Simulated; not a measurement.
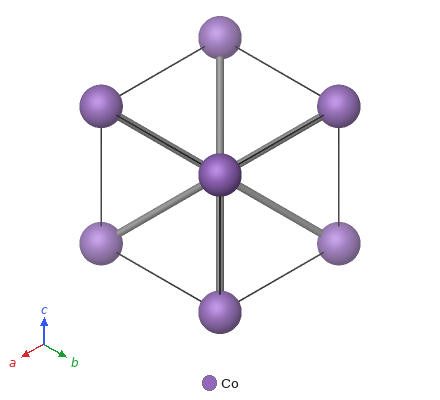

Co (Im-3m, No. 229): a calculation's starting geometry; the starting structure was generated, so it need not be a known form of this composition.

Space group Im-3m (No. 229). a = 2.798 Å, b = 2.798 Å, c = 2.798 Å, α = 90.00°, β = 90.00°, γ = 90.00°
```json
{"atom": "Co", "site": "2a", "symmetry": "m-3m", "x": "0.0000", "y": "0.0000", "z": "0.0000"}
```

What will a dark-field STEM-like image along [111] show? Simulation: incoherent imaging, intensity Z^1.7 per atom, probe width 1.30 Å, thin sample.

The columns repeat on a hexagonal net with a repeat of 2.28 Å (plane group p6mm). All columns are alike (Co). The shortest distance between visible columns is 2.28 Å in projection. Along the beam the structure repeats every 2.42 Å (by the cell; the image doesn't show it).

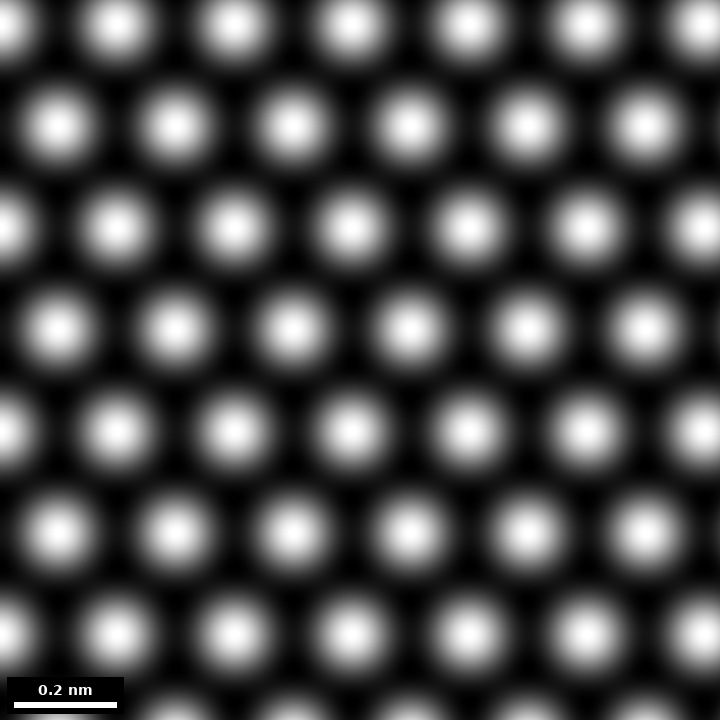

The simulated image.

The r2SCAN single point behind this needed 29 s of wall time on 2 threads (processor not recorded). The program was a development build.
